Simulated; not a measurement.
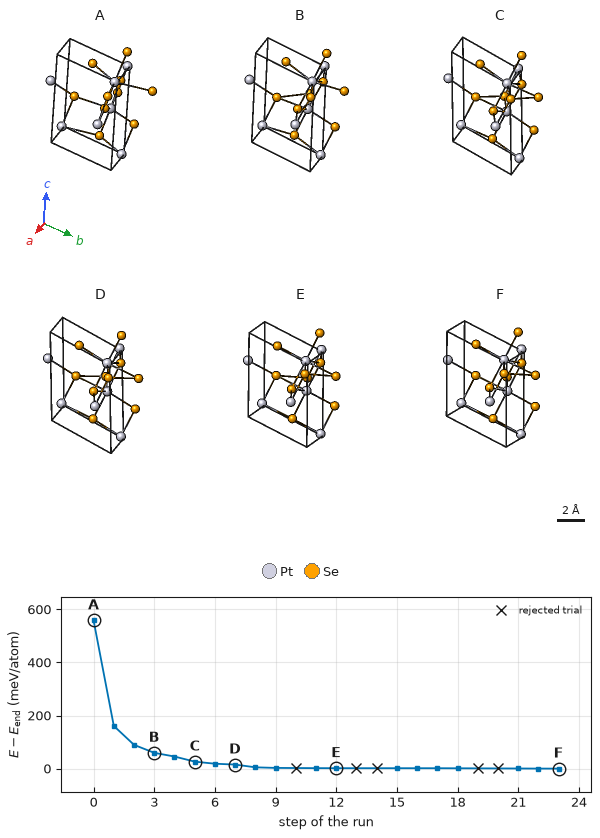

Frames of a relaxation of a crystal of PtSe$_{2}$ (built on the anatase type), marked on the history of the run. A ball-and-stick model of the cell of the calculation, reduced to other axes, seen slightly off an axis. Lengths and directions refer to the drawn axes.

Case: shaken.

All numbers below come from DFT, PBEsol, plane waves, PAW.

Input file:
```yaml
crystal:
  lattice:
    - [-2.4975036607, 2.5562071958, 5.80293216]
    - [2.5318700334, -2.4195326081, 5.7588620597]
    - [2.4617901345, 2.383819082, -5.7440584636]
  atoms:
    - { symbol: Pt, position: [0.7049185261, 0.2117984943, 0.4255711538] }
    - { symbol: Pt, position: [0.0286846442, 0.0438954957, 0.0572308946] }
    - { symbol: Se, position: [0.5411352385, 0.0466081515, 0.4957783713] }
    - { symbol: Se, position: [0.7913440084, 0.8273676131, 0.0564088049] }
    - { symbol: Se, position: [0.2437655294, 0.2166350246, 0.0513107531] }
    - { symbol: Se, position: [0.9844685249, 0.4124940235, 0.4839965224] }
kpoints:
  mp_grid: { grid: [6, 6, 6] }
hamiltonian:
  xc: pbesol
scf:
  occupations: { method: fermi_dirac, width: 0.05 }
relax:
  f_tol: 0.01
  cell: {}
  max_steps: 120
```

Command:
```bash
dft run input.yaml --threads 2 --pin off --max-ram 2211MiB --backend cpu --events-out ev --progress --plain --runs-dir out
```

Describe the path.

Answer. The run was cut off at its time limit before the relaxation converged, so the last structure is only a point on the way. Se3 moves most relative to the cell: 0.64 Å roughly along [0 3 1]. By element the largest moves are Se 0.64 Å, Pt 0.20 Å. The volume changes by −11.6 %, with a 4.941 → 4.759 Å (−3.7 %), b 4.994 → 5.073 Å (+1.6 %), c 6.689 → 6.399 Å (−4.3 %), α 111.3° → 117.0°, β 110.1° → 101.5°, γ 90.8° → 102.7°. Near-neighbour distances that change, for instance: Se3–Se5 4.655 → 3.199 Å, Se3–Se6 3.938 → 3.044 Å, Se4–Se5 3.853 → 3.044 Å, Se3–Se6 (another image) 3.710 → 2.949 Å. Among the angles between lasting bonds that change: Se3–Pt2–Se6 97.2° → 137.1°, Se4–Pt1–Se5 106.0° → 137.0°, Se4–Pt1–Se5 90.0° → 68.4°. The space group (tolerance 0.01 Å) goes from P1 (No. 1) to P-1 (No. 2). The energy falls by 558 meV per atom in 18 accepted moves (23 points after the start). Largest force component: 5.8 eV/Å at the start, 0.02 eV/Å at the end. The pressure goes from 16.23 to −0.09 GPa. The line search rejected the trial steps at points 10, 13, 14, 19, 20 of the run, counted from 0. From step 0 to 3: Se atoms move most (0.43 Å), volume −2.6 %, energy −499 meV per atom. From step 3 to 5: Se6 moves most (0.25 Å), volume −3.8 %, energy −33.2 meV per atom. From step 5 to 7: Se3 moves most (0.15 Å), volume −0.1 %, energy −11.1 meV per atom. From step 7 to 12: Se6 moves most (0.18 Å), volume −4.1 %, energy −13.7 meV per atom. From step 12 to 23: Se atoms move most (0.12 Å), volume −1.5 %, energy −1.6 meV per atom.

| step | E − E(0), meV/atom | largest force component, eV/Å | pressure, GPa | volume, Å³/atom | note |
| --- | --- | --- | --- | --- | --- |
| 0 | 0.00 | 5.7555 | 16.23 | 23.763 |  |
| 1 | -397.46 | 1.1673 | 0.31 | 24.647 |  |
| 2 | -468.76 | 0.5363 | 1.11 | 23.618 |  |
| 3 | -498.82 | 0.2780 | 1.21 | 23.157 |  |
| 4 | -512.76 | 0.2650 | -0.20 | 22.965 |  |
| 5 | -532.00 | 0.3697 | 0.66 | 22.272 |  |
| 6 | -539.88 | 0.1958 | -0.53 | 22.212 |  |
| 7 | -543.09 | 0.1816 | -0.35 | 22.246 |  |
| 8 | -553.42 | 0.0898 | -0.50 | 21.859 |  |
| 9 | -555.66 | 0.0423 | -0.10 | 21.537 |  |
| 10 | -555.71 | 0.1392 | 0.23 | 21.194 | rejected |
| 11 | -556.56 | 0.0247 | 0.07 | 21.383 |  |
| 12 | -556.74 | 0.0242 | 0.05 | 21.324 |  |
| 13 | -556.15 | 0.1102 | -0.15 | 21.150 | rejected |
| 14 | -556.73 | 0.0500 | 0.00 | 21.247 | rejected |
| 15 | -556.80 | 0.0139 | -0.04 | 21.300 |  |
| 16 | -556.84 | 0.0035 | 0.01 | 21.255 |  |
| 17 | -556.86 | 0.0113 | 0.00 | 21.219 |  |
| 18 | -557.10 | 0.1901 | 0.33 | 20.850 |  |
| 19 | -556.88 | 0.0331 | -0.08 | 21.205 | rejected |
| 20 | -556.96 | 0.1896 | -0.21 | 21.130 | rejected |
| 21 | -557.85 | 0.0953 | -0.04 | 21.036 |  |
| 22 | -558.18 | 0.0405 | -0.01 | 21.023 |  |
| 23 | -558.35 | 0.0203 | -0.09 | 21.013 |  |

The PBEsol relaxation behind this (6 atoms in its input) was stopped at its time limit after 25 min of wall time on 2 threads of Intel Xeon at 2.5 GHz (Skylake/Cascade Lake), with a peak memory of 0.95 GiB. The host was shared with other jobs. The program was a development build.
